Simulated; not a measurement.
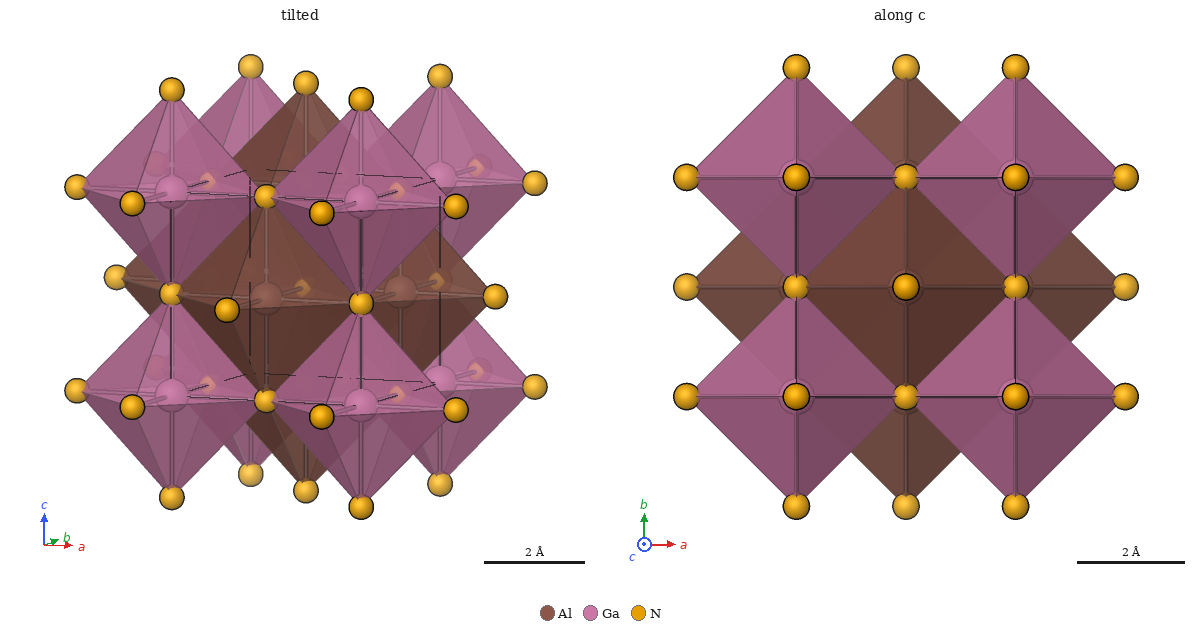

Polyhedral representation of a periodic structure, projected slightly off an axis and along the c axis. Lines trace the edges of the conventional unit cell. Some neighbours outside the box are added. Cell: a = 4.13 Å, b = 4.13 Å, c = 4.13 Å, α = 90.00°, β = 90.00°, γ = 90.00°.

Origin of the cell: a structure type filled with these elements by a generator (whether the compound takes this form wasn't checked). Earlier steps of the study may have refined or changed the cell and positions. The program was used for an electronic-structure calculation on it.

### Explain the picture.

Its composition is Al3GaN4. The symmetry is that of Pm-3m (No. 221), on a primitive cubic lattice. In the cell are 3 Al, 1 Ga, 4 N, which makes 1 formula unit. The polyhedra are AlN6 octahedra and GaN6 octahedra; they share corners and edges. Each Al has six N in an octahedral arrangement at about 2.1 Å. The Ga atoms are each bonded to six N in an octahedral arrangement at about 2.1 Å. N takes two kinds of site: 3d with four Al and two Ga in an octahedral arrangement (about 2.1 Å to Al, 2.1 Å to Ga); 1b with six Al in an octahedral arrangement at about 2.1 Å. The bonds build a three-dimensional framework.

Electronic-structure method: unnamed code, DFT PBE, scalar-relativistic, plane waves, PAW. Parameters: wavefunction cutoff 420 eV, an 8×8×8 mesh of k-points, Gaussian smearing of 0.02 eV, no spin polarisation.

### Is it conducting or gapped at this level?

A semiconductor at this level, with a gap of 1.71 eV, indirect.

### How charged are the atoms, by the Bader scheme?

Al +2.48 e; Ga +1.69 e; N -2.47 to -2.21 e.

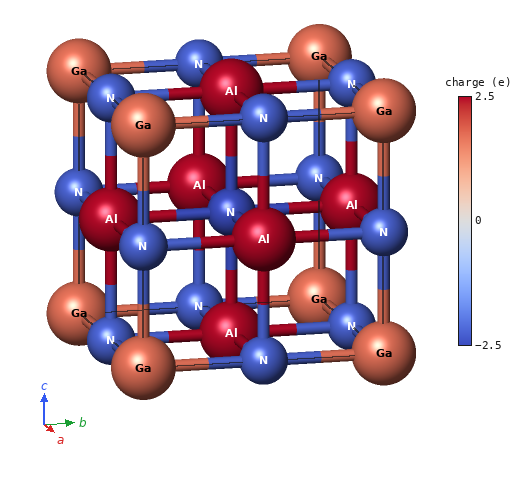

The atoms coloured by those charges. The run's cell of 8 atoms is drawn.

### Is this an equilibrium geometry for the method given?

Yes. All forces vanish to within 0.01 eV/Å. The pressure is 0.0 GPa, close to zero.

Cost: the PBE single point behind this (8 atoms in its input) needed 3.2 min of wall time on one thread of Intel Xeon at 2.5 GHz (Skylake/Cascade Lake), with a peak memory of 0.44 GiB. Command: `dft run input.yaml --threads 1 --pin off --max-ram 2560MiB --backend cpu --events-out ev --progress --plain --runs-dir out`. The host was shared, so the time is rough. The program was a development build.
